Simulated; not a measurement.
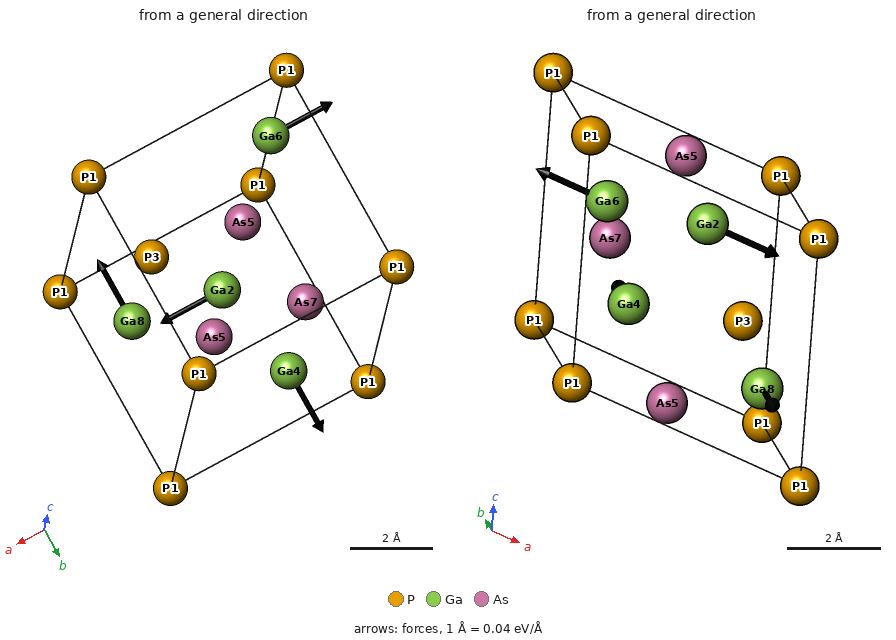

Drawn in the spheres-only manner and seen from two general directions. The frame is the cell (the run's own, in a reduced setting); atoms at its boundary are shown with their periodic copies. The arrows are the computed forces on the atoms.

System: Ga2AsP. Theory: DFT, PBE, plane waves, PAW. Numerical settings: plane waves up to 420 eV, k-points about 0.27 Å⁻¹ apart, Fermi-Dirac smearing of 0.02 eV, no spin polarisation.

### Is the structure at rest?

No. The atoms still feel forces of up to about 0.053 eV/Å, above a usual threshold of 0.01 to 0.03 eV/Å.

### Identify the atom with the maximum force.

All Ga atoms, about 0.053 eV/Å.

The starting point was a structure type filled with these elements by a generator (whether the compound takes this form wasn't checked). Earlier steps of the study, as a rule a relaxation of our own, may have changed the cell and positions, so they can lie some per cent off the listed ones. It was the input of a calculation with the program.

Time and hardware: the PBE band structure behind this (8 atoms in its input) took 17 s of wall time on 4 threads of Arm Neoverse V2, with a peak memory of 0.81 GiB. The host was shared with other jobs. The program was a development build.
